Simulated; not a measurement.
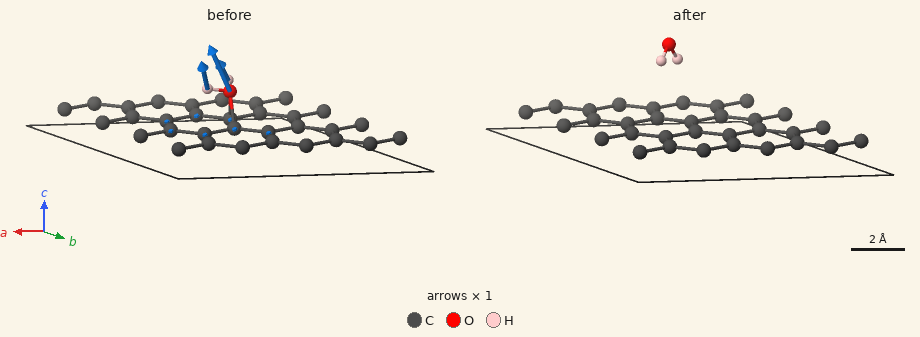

The structure of a slab of composition H2C32O before (left) and after (right) a relaxation, at one scale. The blue arrows give the displacements, at their true length.

A ball-and-stick model of the cell of the calculation, outlined in the plane, without the vacuum (origin shifted), seen from a free direction.

It is H2O on graphene monolayer, set down by a guess. The run was meant to prepare an end point of a later path (molecule hop) calculation, from a guessed geometry; whether the relaxed structure still is that end point isn't judged here.

Computed with an electronic-structure code, DFT PBE-D3(BJ), scalar-relativistic, plane waves, PAW. (plane-wave cutoff 420 eV; k-point mesh 2 × 2 × 1; occupations fermi dirac; smearing width 0.02 eV; no spin polarisation; atoms relaxed in a fixed cell; force threshold 0.03 eV/Å; at most 60 steps)

> Summarise the run.

The largest move relative to the structure's centre is that of the O atom, 2.08 Å at 23° to the normal (+c side). Largest moves by element: O 2.08 Å, H 1.43 Å, C 0.15 Å. The lattice vectors keep their values. Near-neighbour distances that change, for instance: C–O 1.448 → 3.543 Å, C–O 1.487 → 3.520 Å, H–O 0.959 → 0.970 Å. Near contacts open: C–O (1.45 → 3.54 Å), C–O (1.49 → 3.52 Å). The energy falls by 9.711 eV per cell of the calculation in 20 accepted moves (22 points after the start). The largest force component goes from 16 to 0.023 eV/Å. The line search rejected the trial steps at points 12, 14 of the run, counted from 0. The forces were under the threshold at step 13 (counted from 0), but the run went on from there.

Time and hardware: the PBE-D3(BJ) relaxation behind this (35 atoms in its input) took 82 s on 2 threads of AMD EPYC 9B45 (Zen 5), with a peak memory of 1.8 GiB. Command: `dft run input.yaml --threads 2 --pin off --max-ram 5120MiB --backend cpu --events-out ev --progress --plain --runs-dir out`. The host was shared with other jobs. The program was a development build.
